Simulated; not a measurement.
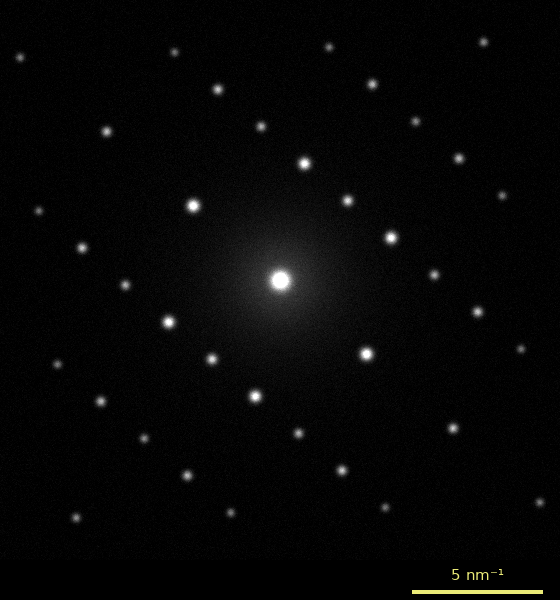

Kinematic zone-axis pattern, calculated for 200 keV electrons with B = 0.5 Å².

Candidate phases (model or computed cells):
A. La, space group P6_3/mmc (No. 194), a = 3.79 Å, c = 12.06 Å (hexagonal axes)
B. Ti, space group Pm-3m (No. 221), a = 2.68 Å
C. Sc, space group P6_3/mmc (No. 194), a = 3.291 Å, c = 10.502 Å (hexagonal axes)
D. Ti, space group P6_3/mmc (No. 194), a = 2.864 Å, c = 4.540 Å (hexagonal axes)

Which candidate gives this pattern, and along which zone?

Answer. Candidate D (Ti), along [100] or an equivalent direction. The spots form a rectangular net whose two shortest vectors correspond to d = 4.54 Å and 2.48 Å, 90.0° apart. They index as 0 0 1 (itself extinct) and 0 1 0; no zone of the other candidates with indices up to 3 has this net. Some points of the net are extinct or too weak to see.

Time and hardware: 4 timed runs behind this took 1.1 to 14 s of wall time each, on 2 to 4 threads of Intel Xeon 6975P-C (Granite Rapids), where recorded. Some hosts were shared, and the program was a development build.
